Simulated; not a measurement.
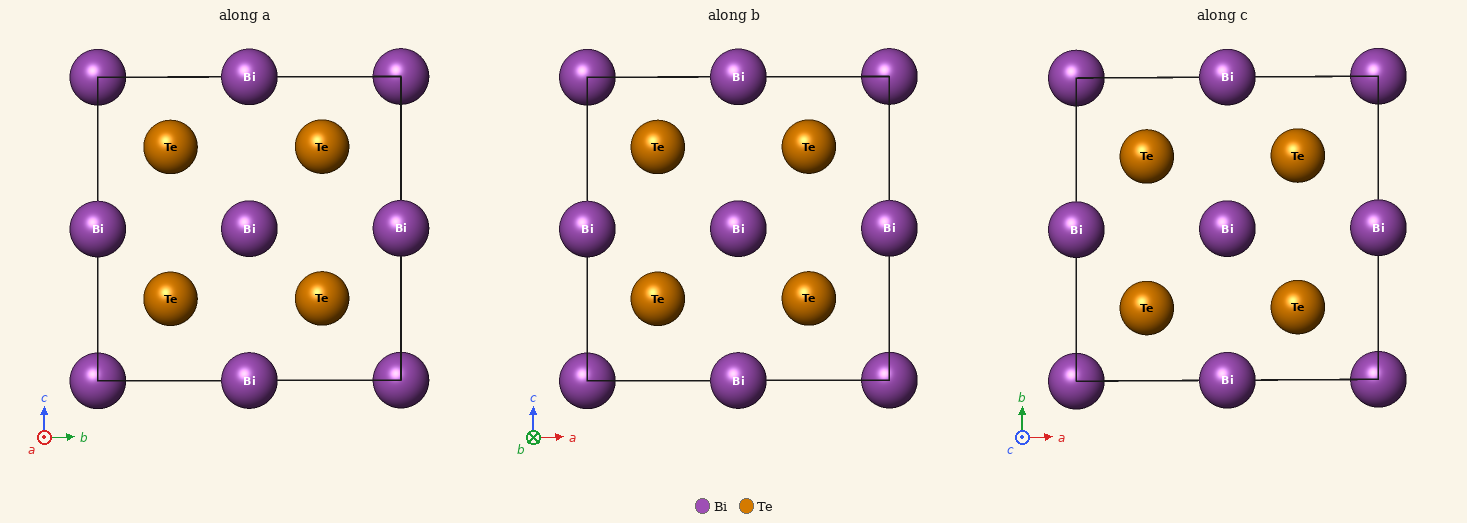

The image is a spheres-only drawing of a crystal, viewed along the a axis, along the b axis and along the c axis. The edges of the drawn cell (a repeat of the simulation cell) are marked.

Lattice parameters: a = 7.1994 Å, b = 7.2251 Å, c = 7.2371 Å, α = 89.861°, β = 89.859°, γ = 89.638°.

Question: Put the structure into a CIF in P1 with every atom of the cell, with free fractional coordinates to two decimals.

Answer:
```cif
data_structure
_symmetry_space_group_name_H-M 'P 1'
_symmetry_Int_Tables_number 1
_cell_length_a 7.1994
_cell_length_b 7.2251
_cell_length_c 7.2371
_cell_angle_alpha 89.861
_cell_angle_beta 89.859
_cell_angle_gamma 89.638
_cell_volume 376.44
loop_
_atom_site_label
_atom_site_type_symbol
_atom_site_fract_x
_atom_site_fract_y
_atom_site_fract_z
_atom_site_occupancy
Bi1 Bi 0.50 0.00 0.00 1
Bi2 Bi 0.00 0.50 0.00 1
Bi3 Bi 0.00 0.00 0.50 1
Bi4 Bi 0.50 0.50 0.50 1
Te1 Te 0.73 0.24 0.27 1
Te2 Te 0.23 0.74 0.27 1
Te3 Te 0.23 0.24 0.77 1
Te4 Te 0.73 0.74 0.77 1
```

The initial geometry was a structure type filled with these elements by a generator (whether the compound takes this form wasn't checked). The cell was then strained or its atoms displaced on purpose. It went into a calculation with the program.

Run time: the PBE single point behind this (2 atoms in its input) took 32 s on 2 threads of Arm Neoverse V1, with a peak memory of 0.73 GiB. Command: `dft run input.yaml --threads 2 --pin off --max-ram 2662MiB --backend cpu --events-out ev --progress --plain --runs-dir out`. The host was shared, and the program was a development build.
